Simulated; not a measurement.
**Wannier-function calculation of GeSe (part 2 of 2)**

The same run, continued: GeSe (P6₃mc, 4 atoms in the cell); maximally localised Wannier functions of r2SCAN bands, plane waves, PAW, no spin polarisation; cutoff 500 eV, 6×6×4 k-mesh, fixed occupations. The structure was built on a prototype by a generator. The geometry comes from this level: r2SCAN. It belongs to a series of runs on one base structure; here: anion s p.

File wannier.spreads.toml:
```
omega_i_ang2 = 25.939397300483392
omega_d_ang2 = 0.15622703057687054
omega_od_ang2 = 1.7584861499526923
omega_total_ang2 = 27.854110481012956
least_projectability = 0.2957385461249751
b_vectors_match_mmn = true
n_iter = 23
converged = true
rejected_fitted_steps = 1

[[wannier]]
r = [1.7539282415317201, 1.7350278299475426, 5.359604233655653]
spread = 3.4105256991471293

[[wannier]]
r = [0.00000000007110353570305859, 3.470055659999935, 2.4442639492527363]
spread = 3.410525699151119

[[wannier]]
r = [-0.6256140562260015, 2.3864603285632806, 2.444263949223929]
spread = 3.410525699373345

[[wannier]]
r = [3.0051563540599933, 1.7350278300037942, 5.35960423369949]
spread = 3.4105256994402

[[wannier]]
r = [0.625614056256599, 2.3864603285651866, 2.444263949176106]
spread = 3.4105256995296767

[[wannier]]
r = [2.379542297776424, 0.6514324986750657, 5.359604233633967]
spread = 3.4105256996143396

[[wannier]]
r = [-0.000000000012322891342015978, 2.747658772337733, 1.4029790646250784]
spread = 3.6954781423544834

[[wannier]]
r = [2.3795422977507887, 1.3738293861650224, 4.318319349080321]
spread = 3.695478142402507

[[curvature_check]]
after_line_search = 12
omega_tilde_before_ang2 = 3.259362688805519
krylov_steps = 25
lowest_ritz_value_ang2 = -2.6818905816358467
residual_ang2 = 8.956707402559058e-19
settled = true
first_negative_step = 3
curvature_along_ang2 = -2.681039406891357
angle_rad = 0.9029782417857825
omega_tilde_after_ang2 = 2.5550380255348677
outcome = "escaped"

[[curvature_check]]
after_line_search = 23
omega_tilde_before_ang2 = 1.9147131805295627
krylov_steps = 47
lowest_ritz_value_ang2 = 3.2913921198111225
residual_ang2 = 3.363064842597416e-8
settled = true
outcome = "no-negative-curvature"
```

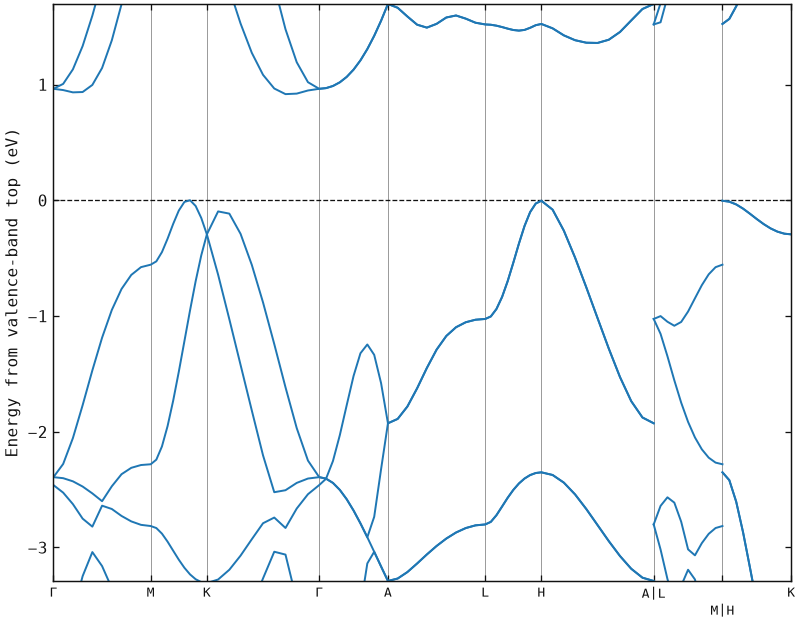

Band structure along Γ–M–K–Γ–A–L–H–A|L–M|H–K, with energies from the valence-band top. There is a gap of 0.92 eV on this path, indirect, from H to between K and Γ.

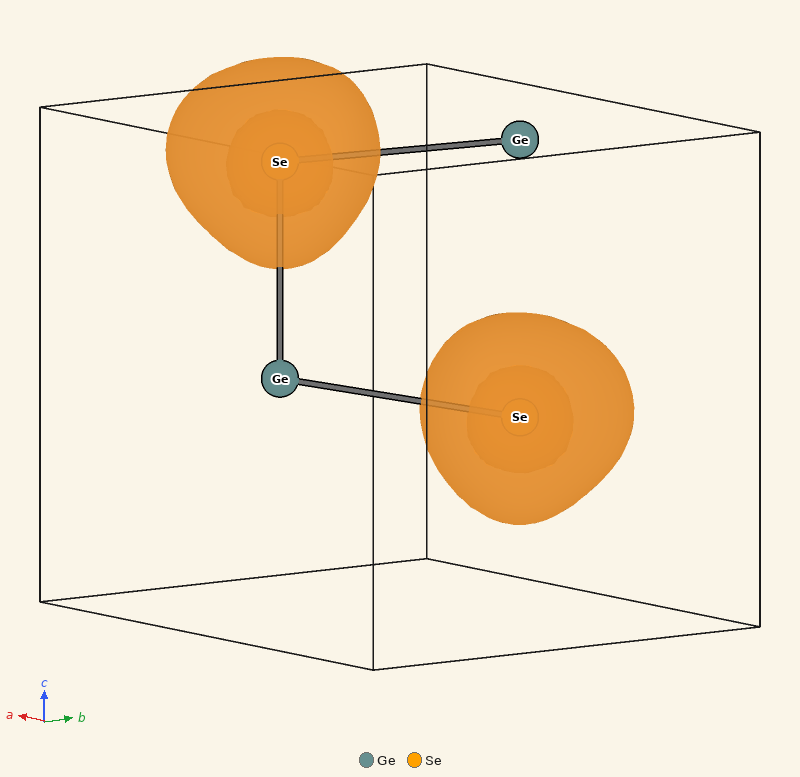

Isosurface of the electron localisation function at 0.7 (orange), seen at an oblique angle. Core shells and regions of very low density are left out. Sticks mark near contacts. The outline is the cell set on symmetry axes. Along the contacts the grid gives the following. Ge–Se (2.56 Å): the ELF is about 0.70 at the midpoint. Ge–Se (2.77 Å): the ELF is about 0.50 at the midpoint. The fields are those of the smooth PAW valence density.

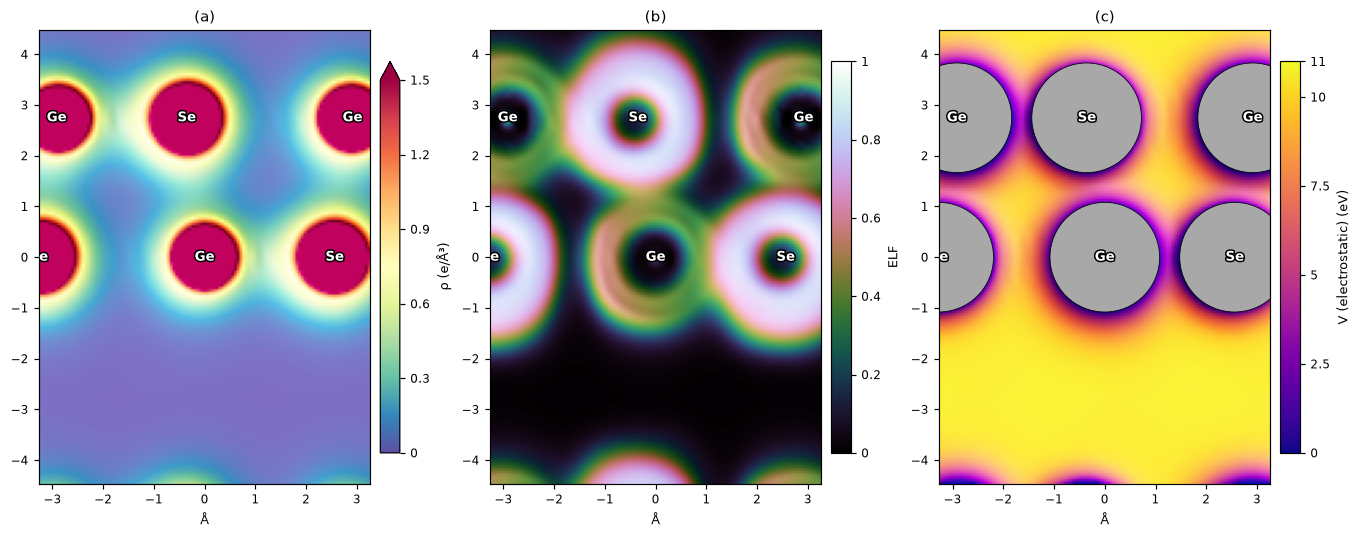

(a) valence charge density (pseudo); (b) ELF; (c) electrostatic potential energy of an electron on the (110) plane of the conventional cell. Grey discs, where drawn, cover atomic cores. Ge–Se (2.56 Å): ρ is about 0.46 e/Å³ halfway; the ELF is about 0.70 at the midpoint. Ge–Se (2.77 Å): the density is about 0.31 e/Å³ at the midpoint; the ELF is about 0.50 at the midpoint. Away from the nuclei the density in this plane falls to 0.005 e/Å³ at its lowest. Outside the cores the potential energy rises away from the atoms and is highest about 2.8 Å from the nearest atoms; outside the discs it spans about 10 eV, and its zero is arbitrary.

This output came from the following input.

Input file:
```yaml
crystal:
  lattice:
    - [4.7590845956, 0.0, 0.0]
    - [-2.3795422978, 4.1214881585, 0.0]
    - [0.0, 0.0, 5.8306805689]
  atoms:
    - { symbol: Ge, position: [0.3333333333, 0.6666666667, -0.0317964607] }
    - { symbol: Ge, position: [0.6666666667, 0.3333333333, 0.4682035393] }
    - { symbol: Se, position: [0.3333333333, 0.6666666667, 0.4067964607] }
    - { symbol: Se, position: [0.6666666667, 0.3333333333, 0.9067964607] }
kpoints:
  mp_grid: { grid: [6, 6, 4] }
  band_path:
    path:
      - [[0.0, 0.0, 0.0], [0.5, 4.565238779415e-17, -1.578594549419e-34], [0.3333333333333, 0.3333333333333, -3.049113607875e-34], [0.0, 0.0, 0.0], [-1.725331198435e-52, -1.302197710267e-50, 0.5], [0.5, 4.565238779415e-17, 0.5], [0.3333333333333, 0.3333333333333, 0.5], [-1.725331198435e-52, -1.302197710267e-50, 0.5]]
      - [[0.5, 4.565238779415e-17, 0.5], [0.5, 4.565238779415e-17, -1.578594549419e-34]]
      - [[0.3333333333333, 0.3333333333333, 0.5], [0.3333333333333, 0.3333333333333, -3.049113607875e-34]]
    npoints: 10
hamiltonian:
  xc: r2scan
scf:
  occupations: { method: fixed }
  n_extra_bands: 6
output:
  forces: false
  stress: false
  eigenvalues: true
  wannier:
    kmesh: [6, 6, 4]
    projections: [{ species: Se, l: s, shell: 4 }, { species: Se, l: p, shell: 4 }]
    minimise: true
    write_hr: true
    conv_tol: 1.0e-08
    max_iter: 3000
  write_density: true
  write_potential: true
  elf: true
  volumetric_format: npy
```

File wannier.win:
```
! dft wannier90 interface
! projections by site (counted from 0) and shell: 2 4S, 3 4S, 2 4P, 3 4P
! states of the run's bands (counted from 1): 21-22, 25-30
! their least projectability: 0.2957
num_bands = 8
num_wann  = 8
num_iter  = 2000
conv_tol = 1e-8
conv_window = 5
guiding_centres = true
shell_list = 2 1
write_hr = true

begin unit_cell_cart
Ang
         4.75908459557183                      0.0                      0.0
       -2.379542297785915       4.1214881585243965                      0.0
                      0.0                      0.0             5.8306805689
end unit_cell_cart

begin atoms_frac
Ge        0.3333333333333333       0.6666666666666666            -0.0317964607
Ge        0.6666666666666666       0.3333333333333333             0.4682035393
Se        0.3333333333333333       0.6666666666666666             0.4067964607
Se        0.6666666666666666       0.3333333333333333             0.9067964607
end atoms_frac

mp_grid = 6 6 4
```

Launched with:
```bash
dft run input.yaml --threads 4 --pin off --max-ram 3686MiB --backend cpu --events-out ev --progress --plain --runs-dir out
```

Summary:

```tsv
quantity	value
outcome	converged
space group (tolerance 0.01 Å)	P6₃mc (186)
electrons treated	60
free energy	−19562.1504 eV
total spread of the Wannier functions	27.854 Å²
Fermi energy	6.223 eV
gap on the k-point mesh	0.95 eV
hardware	4 threads of Arm Neoverse V1, 24 GiB of memory available, shared host
wall time	18 s (CPU time 70 s)
peak memory	0.74 GiB
```
